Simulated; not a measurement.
**Ga₂AsP: density, localisation and related maps**

Input file:

```
crystal:
  lattice:
    - [3.931657012, 0.0, 0.0]
    - [0.0, 7.8625377983, 0.0]
    - [0.0, 0.0, 5.5514746501]
  atoms:
    - { symbol: P, position: [0.0, 0.3789304982, 6.64985e-05] }
    - { symbol: Ga, position: [0.5, 0.3815159764, 0.241901185] }
    - { symbol: P, position: [0.5, 0.6210695018, 0.5000664985] }
    - { symbol: Ga, position: [0.0, 0.6184840236, 0.741901185] }
    - { symbol: As, position: [0.0, 0.8715428762, -0.000226769] }
    - { symbol: Ga, position: [0.5, 0.8681409932, 0.2582590855] }
    - { symbol: As, position: [0.5, 0.1284571238, 0.499773231] }
    - { symbol: Ga, position: [0.0, 0.1318590068, 0.7582590855] }
kpoints:
  mp_grid: { grid: [6, 4, 6] }
  band_path:
    path:
      - [[0.0, 0.0, 0.0], [0.5, 0.0, 0.0], [0.5, 0.5, 0.0], [0.0, 0.5, 0.0], [0.0, 0.0, 0.0], [0.0, 0.0, 0.5], [0.5, 0.0, 0.5], [0.5, 0.5, 0.5], [0.0, 0.5, 0.5], [0.0, 0.0, 0.5]]
      - [[0.5, 0.0, 0.0], [0.5, 0.0, 0.5]]
      - [[0.0, 0.5, 0.0], [0.0, 0.5, 0.5]]
      - [[0.5, 0.5, 0.0], [0.5, 0.5, 0.5]]
    npoints: 10
hamiltonian:
  xc: pbe
scf:
  occupations: { method: fermi_dirac, width: 0.02 }
  n_extra_bands: 6
output:
  forces: true
  stress: true
  eigenvalues: true
  write_density: true
  write_potential: true
  elf: true
  volumetric_format: npy
```

Launched as:

```sh
dft run input.yaml --threads 4 --pin off --max-ram 6451MiB --backend cpu --events-out ev --progress --plain --runs-dir out
```

Below, planes, directions and counts refer to the conventional cell (a = 3.93 Å, b = 7.86 Å, c = 5.55 Å, α = 90.00°, β = 90.00°, γ = 90.00°).

Space group Pmn2₁; started from the ordered alloy on zincblende lattice prototype, which need not be the ambient phase; computed pressure about 3 GPa in this cell.

Level of theory: DFT, PBE, plane waves, PAW.

Core electrons are frozen (PAW), and the valence fields are smoothed inside the atomic spheres.

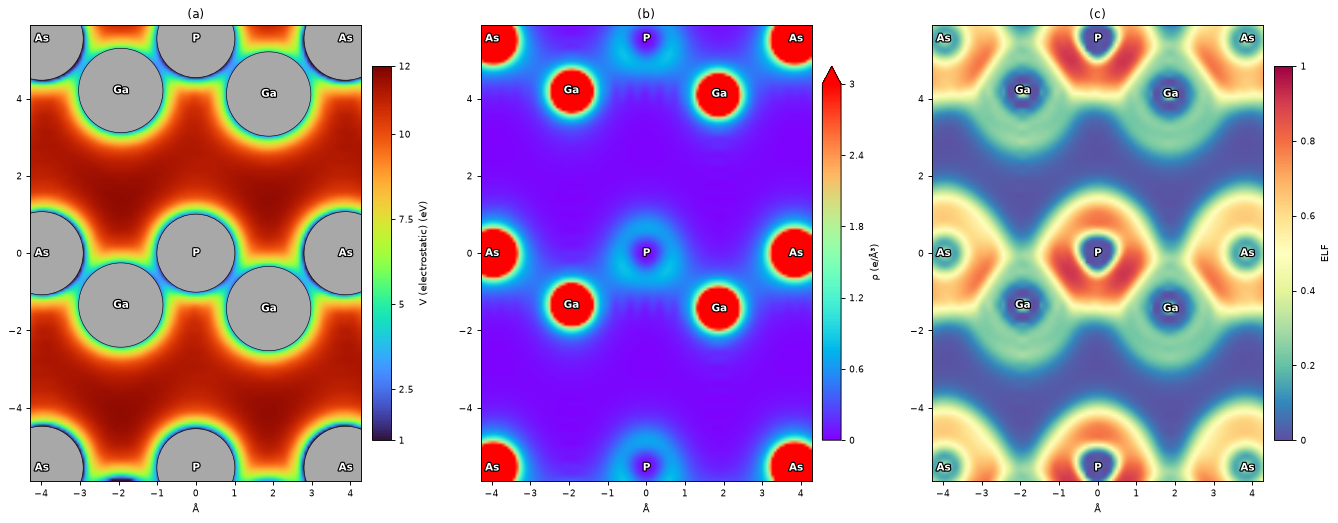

Figure 1. (a) electrostatic potential energy of an electron; (b) valence charge density (pseudo); (c) ELF on the (100) plane of the conventional cell. Grey discs cover the atomic cores in the potential map.

Read the bonding off the picture.

The plane passes through P, Ga and As nuclei.
Ga–P (2.36 Å): ρ is about 0.55 e/Å³ halfway; the ELF peaks at about 0.90 in the valence shell of P, 0.9 Å from its nucleus, and is about 0.75 at the midpoint.
Ga–As (2.45 Å): ρ is about 0.5 e/Å³ halfway; the ELF peaks at about 0.80 between the atoms; a covalent bond.
Between the atoms the lowest density in this plane is 0.01 e/Å³.
Outside the cores the potential energy rises away from the atoms and is highest about 2.4 Å from the nearest atoms; its zero is arbitrary.

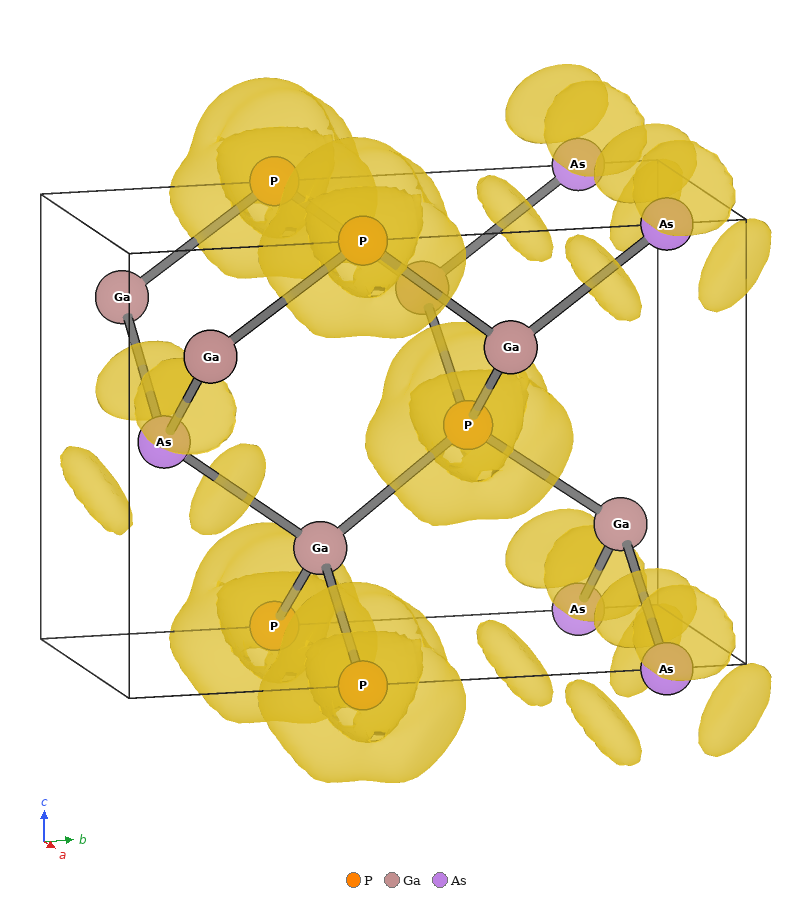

Figure 2. Isosurface of the ELF at 0.7 (yellow), seen slightly off an axis. Only the valence region is drawn (cores and ρ < 0.01 e/Å³ removed). Sticks mark near contacts.

Identify the bonds, lone pairs and shells in this picture.

The ELF exceeds this value in eight regions between bonded As–Ga atoms (shared pairs) and two regions on P in which the atom's valence shell and bonds are merged, counted in one cell of 8 atoms. Any copies at cell faces, edges or corners count once. Profiles from the grid: Ga–As (2.43 Å): the ELF peaks at about 0.80 between the atoms (localised, covalent bonding).

Does the calculation make it a metal, or give it a gap?

It is gapped, with a Kohn–Sham gap of 1.1 eV on the k-point mesh, an upper bound to the gap of this method.

The PBE band structure behind this (8 atoms in its input) needed 30 s (wall time) on 4 threads of Arm Neoverse V2, with a peak memory of 1 GiB. The host was shared with other jobs. The program was a development build.
